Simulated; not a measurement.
A series of calculations on Pb$_{24}$S

**1. Relaxation**

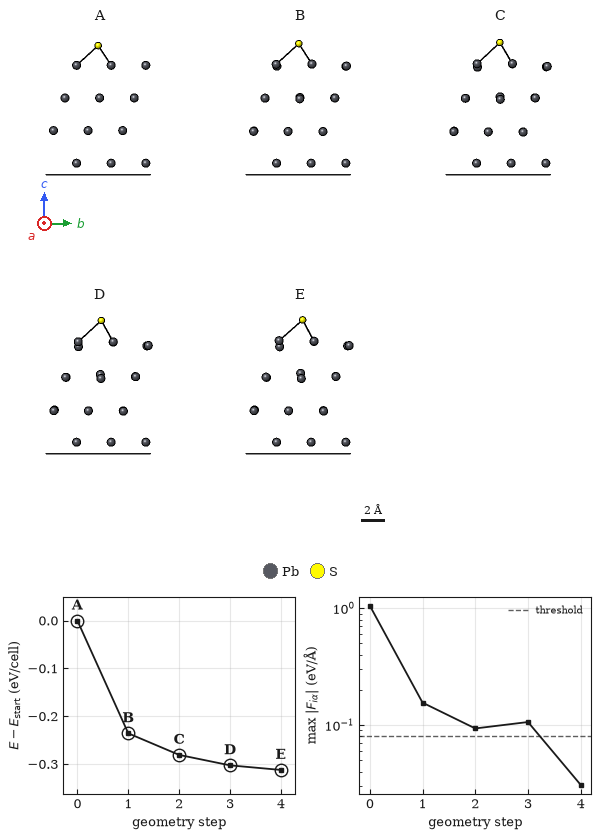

Frames of a constrained relaxation of a slab of composition Pb₂₄S, marked on the history of the run. Style: ball-and-stick. Shown: the cell of the calculation, outlined in the plane, without the vacuum (origin shifted), along the a axis.

It is S on Pb(111), set down by a guess. The run prepares the start of a later molecular dynamics calculation, from a guessed geometry. 6 atoms are held fixed.

Level of theory: DFT PBE, scalar-relativistic, plane waves, PAW. Settings: plane-wave cutoff 420 eV; k-point mesh 2 × 2 × 1; occupations fermi dirac; smearing width 0.15 eV; no spin polarisation; atoms relaxed in a fixed cell; force threshold 0.08 eV/Å; at most 25 steps.

What happens along the run?

The largest move is that of the S atom, 0.57 Å at 44° to the normal (+c side). Largest moves by element: S 0.57 Å, Pb 0.40 Å. The cell doesn't change. Near-neighbour distances that change, for instance: Pb–S 2.566 → 2.748 Å, Pb–S 2.693 → 2.761 Å, Pb–S 2.729 → 2.741 Å. Bond angles that change, for instance: Pb–S–Pb 83.4° → 78.4°. After 4 geometry steps the energy has fallen by 0.312 eV per cell of the calculation. Largest force component left free by the constraints: 1 eV/Å at the start, 0.031 eV/Å at the end. The run took 52 s on 4 threads of Intel(R) Xeon(R) 6975P-C (Granite Rapids), with other jobs on the host, peak memory 5.2 GiB. From step 0 to 1: the S atom moves most (0.18 Å), energy −0.236 eV per cell of the calculation. From step 1 to 2: the S atom moves most (0.14 Å), energy −45.1 meV per cell of the calculation. From step 2 to 3: the S atom moves most (0.15 Å), energy −21.8 meV per cell of the calculation. From step 3 to 4: Pb and S atoms move most (0.13 Å), energy −9.6 meV per cell of the calculation.

```json
{"step": "0", "E − E(0), meV/atom": "0.00", "largest force component, eV/Å": "1.0499"}
{"step": "1", "E − E(0), meV/atom": "-9.42", "largest force component, eV/Å": "0.1554"}
{"step": "2", "E − E(0), meV/atom": "-11.23", "largest force component, eV/Å": "0.0935"}
{"step": "3", "E − E(0), meV/atom": "-12.10", "largest force component, eV/Å": "0.1061"}
{"step": "4", "E − E(0), meV/atom": "-12.49", "largest force component, eV/Å": "0.0308"}
```

Limits of the set-up: the k-point mesh may be coarse for a cell with partly filled bands; the program's low-accuracy preset was used; the periodic images lie only 7.0 Å apart, so the values are limited by the cell's size.

**2. Dynamics**

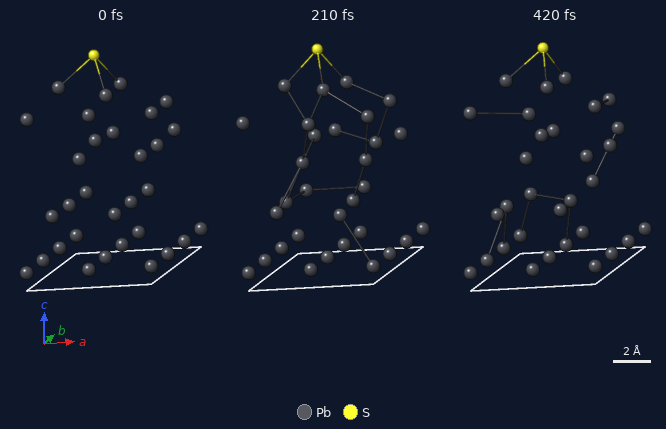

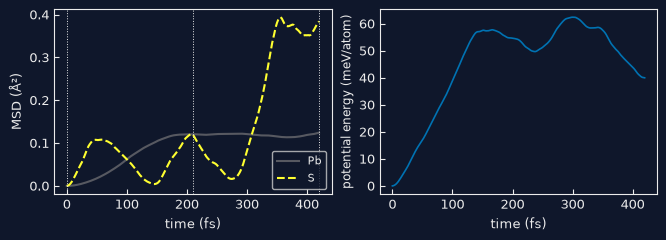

A Born-Oppenheimer molecular dynamics run of S on Pb(111) (25 atoms in the cell), 420 fs long. Frames and the history of the run. A ball-and-stick model of the simulation cell, with the vacuum cut short, seen slightly off an axis. Bonds to atoms that aren't drawn are left out.

Method: DFT PBE, scalar-relativistic, plane waves, PAW. Set-up: plane-wave cutoff 420 eV; k-point mesh 2 × 2 × 1; Fermi-Dirac smearing 0.15 eV; low-accuracy preset; 6 atoms held fixed; Langevin thermostat (NVT); set temperature 700 K; time step 2 fs; friction 0.01 per fs.

Q: What happens in this trajectory?

A: Over the second half the temperature averages 803 K (spread ±106 K). The temperature is still climbing (521 K in the second quarter, 871 K in the last), so the run isn't equilibrated. The potential energy in the second half lies on average 53.5 meV per atom above the first frame. Root-mean-square distances from the starting positions over the second half, with the common drift of all atoms taken out: S 0.45 Å, Pb 0.34 Å. That is small against the typical shortest distance between atoms in the first frame, about 3.4 Å: the atoms vibrate about their sites and the arrangement holds.

Limits of the set-up: the k-point mesh may be coarse for a cell with partly filled bands; the program's low-accuracy preset was used; the periodic images lie only 7.0 Å apart, so the values are limited by the cell's size.

**3. Dynamics**

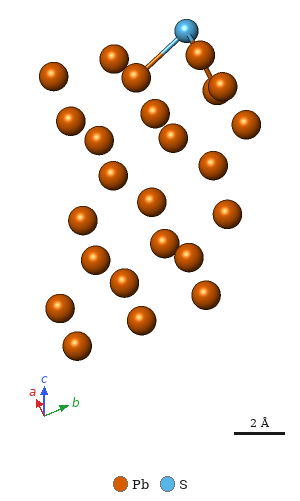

Starting frame of a dynamics run of S on Pb(111) (25 atoms in the cell). It starts from the last geometry of an earlier run, with fresh velocities. A ball-and-stick model of the simulation cell, with the vacuum cut short, seen from a free direction. Bonds to atoms that aren't drawn are left out.

Theory: DFT PBE, scalar-relativistic, plane waves, PAW.

Input file:
```yaml
accuracy: low
crystal:
  lattice:
    - [7.000357, 0.0, 0.0]
    - [5.250268, 9.093731, 0.0]
    - [0.0, 0.0, 20.573651]
  atoms:
    - { symbol: Pb, position: [0.0, 0.0, 0.0486059] }
    - { symbol: Pb, position: [0.5, 0.0, 0.0486059] }
    - { symbol: Pb, position: [0.0, 0.3333333, 0.0486059] }
    - { symbol: Pb, position: [0.5, 0.3333333, 0.0486059] }
    - { symbol: Pb, position: [0.0, 0.6666667, 0.0486059] }
    - { symbol: Pb, position: [0.5, 0.6666667, 0.0486059] }
    - { symbol: Pb, position: [0.16639705, 0.12496629, 0.18965364] }
    - { symbol: Pb, position: [0.66202421, 0.1469107, 0.19113222] }
    - { symbol: Pb, position: [0.10229191, 0.47126235, 0.17860272] }
    - { symbol: Pb, position: [0.60589133, 0.49377629, 0.18243512] }
    - { symbol: Pb, position: [0.16178939, 0.80593856, 0.17686817] }
    - { symbol: Pb, position: [0.65112687, 0.8195259, 0.2009087] }
    - { symbol: Pb, position: [-0.17353096, 0.26036268, 0.32156122] }
    - { symbol: Pb, position: [0.34658991, 0.24808763, 0.32565607] }
    - { symbol: Pb, position: [-0.10583676, 0.56198881, 0.31869804] }
    - { symbol: Pb, position: [0.34632853, 0.55844904, 0.35628615] }
    - { symbol: Pb, position: [-0.17502494, 0.8992391, 0.33279227] }
    - { symbol: Pb, position: [0.29393353, 0.92717842, 0.33250169] }
    - { symbol: Pb, position: [-0.02384262, 0.05152451, 0.47333562] }
    - { symbol: Pb, position: [0.45016113, 0.04682135, 0.46278846] }
    - { symbol: Pb, position: [-0.03158294, 0.36305411, 0.46079091] }
    - { symbol: Pb, position: [0.45814355, 0.38675547, 0.50009238] }
    - { symbol: Pb, position: [-0.00489364, 0.72350587, 0.49230186] }
    - { symbol: Pb, position: [0.47247023, 0.72086626, 0.49121728] }
    - { symbol: S, position: [0.33245496, 0.62465985, 0.58442597] }
basis:
  ecutwfc: 420.0
kpoints:
  mp_grid: { grid: [2, 2, 1] }
hamiltonian:
  xc: pbe
scf:
  occupations: { method: fermi_dirac, width: 0.15 }
  lower_state_search: "off"
md:
  timestep: 2
  n_steps: 250
  ensemble: nvt_nose_hoover
  temperature: 1400.0
  initial_velocities: maxwell_boltzmann
  seed: 569442
  nose_hoover: { tau: 50.0, chain_length: 3 }
  constraints: [{ sites: [0, 1, 2, 3, 4, 5] }]
```

Run as
```bash
dft run input.yaml --threads 4 --pin off --max-ram 10240MiB --backend cpu --events-out ev --progress --plain --runs-dir out
```

**What does the trajectory do?**

Over the second half the temperature averages 1403 K (spread ±177 K). The potential energy still changes at the end, so equilibrium isn't shown. The potential energy in the second half lies on average 95.9 meV per atom above the first frame. In the second half of the run the atoms are, in the root-mean-square, this far from where they began (common drift taken out): S 1.28 Å, Pb 1.00 Å. That is a large part of the typical shortest distance between atoms in the first frame, about 3.2 Å and still growing: the atoms leave their places as in a liquid. The conserved quantity stays between 0 and 0.023 meV per atom of its start. A straight-line fit has a slope that amounts to +0.0099 meV per atom over 500 fs (under 0.1 % of the mean kinetic energy), its mean offset in the second half is under 0.1 %, and the ripple about the line is under 0.1 % of the kinetic energy's fluctuation. With a drift under 2 % and a ripple under 7 %, the integration is accurate.

Along the run (each row but the first and the last is the mean over the interval that it begins):

```json
{"time (fs)": "0.0", "potential energy (meV/atom)": "0.0", "T (K)": "1400"}
{"time (fs)": "50.0", "potential energy (meV/atom)": "44.1", "T (K)": "1245"}
{"time (fs)": "100.0", "potential energy (meV/atom)": "103.0", "T (K)": "1268"}
{"time (fs)": "150.0", "potential energy (meV/atom)": "139.0", "T (K)": "1240"}
{"time (fs)": "200.0", "potential energy (meV/atom)": "101.5", "T (K)": "1882"}
{"time (fs)": "250.0", "potential energy (meV/atom)": "78.5", "T (K)": "1549"}
{"time (fs)": "300.0", "potential energy (meV/atom)": "80.6", "T (K)": "1218"}
{"time (fs)": "350.0", "potential energy (meV/atom)": "93.0", "T (K)": "1248"}
{"time (fs)": "400.0", "potential energy (meV/atom)": "102.6", "T (K)": "1558"}
{"time (fs)": "450.0", "potential energy (meV/atom)": "123.4", "T (K)": "1447"}
{"time (fs)": "500.0", "potential energy (meV/atom)": "131.6", "T (K)": "1332"}
```

The paths of the atoms:

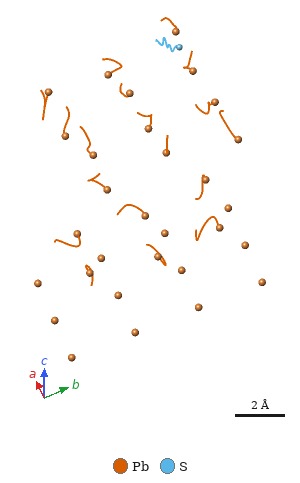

Limits of the set-up: the k-point mesh may be coarse for a cell with partly filled bands; the program's low-accuracy preset was used; the periodic images lie only 7.0 Å apart, so the values are limited by the cell's size.

Cost: 26 min on 4 threads of Intel(R) Xeon(R) 6975P-C (Granite Rapids), on a shared host, peak memory 5.5 GiB.
